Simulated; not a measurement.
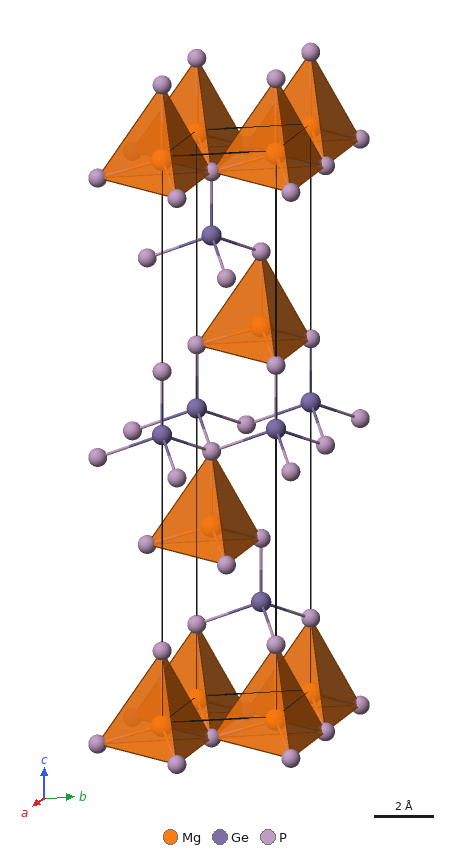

An orthographic polyhedral view of the structure, slightly off an axis. The conventional unit cell is outlined; an atom on or near a face, edge or corner is repeated at each equivalent position. A few atoms beyond the faces are included.

MgGeP2, space group R3m (No. 160), a = 3.972 Å, b = 3.972 Å, c = 19.825 Å, α = 90.00°, β = 90.00°, γ = 120.00°. The cell started as a structure type filled with these elements by a generator (whether the compound takes this form wasn't checked). Earlier steps of the study, as a rule a relaxation of our own, may have changed the cell and positions, so they can lie some per cent off the listed ones. A calculation with the program used it as input.

This one geometry was computed with an electronic-structure code (DFT, plane waves, PAW) at four levels of theory: PBE, PBE with spin-orbit coupling, r2SCAN and LDA. It was relaxed beforehand with r2SCAN.

Question: Which level gives the highest pressure at this volume, and what does that say about its equilibrium volume?

Answer: Highest: PBE (1.5 GPa) and PBE with spin-orbit coupling (1.5 GPa), which points to the largest equilibrium volume. Lowest, with the smallest volume: LDA (-2.0 GPa). Levels within 0.5 GPa of each other can't be told apart.

Question: How does the band gap change with the level of theory?

Answer: All levels give a metal, though semilocal functionals underestimate gaps and can close a small one.

Question: Collect the results in a table.

Answer:
| level | cutoff (eV) | k-mesh of the run's cell | gap (eV) | pressure (GPa) |
| --- | --- | --- | --- | --- |
| PBE | 420 | 8×8×8 | metal | 1.5 |
| PBE with spin-orbit coupling | 420 | 8×8×8 | metal | 1.5 |
| r2SCAN | 500 | 8×8×8 | metal | -0.1 |
| LDA | 420 | 8×8×8 | metal | -2.0 |

Gaps are taken on the k-mesh, the band path or extra points of each run.

Timing: 4 timed runs behind this (inputs of 4 atoms) needed 8.7 to 46 s of wall time each, on 2 threads of Arm Neoverse V1. Of these: LDA single point, 8.7 s; PBE band structure, 11 s; r2SCAN single point, 21 s. Launch command: `dft run input.yaml --threads 2 --pin off --max-ram 2211MiB --backend cpu --events-out ev --progress --plain --runs-dir out`. The times give a sense of scale, and aren't a controlled comparison. The hosts were shared with other jobs. The program was a development build.
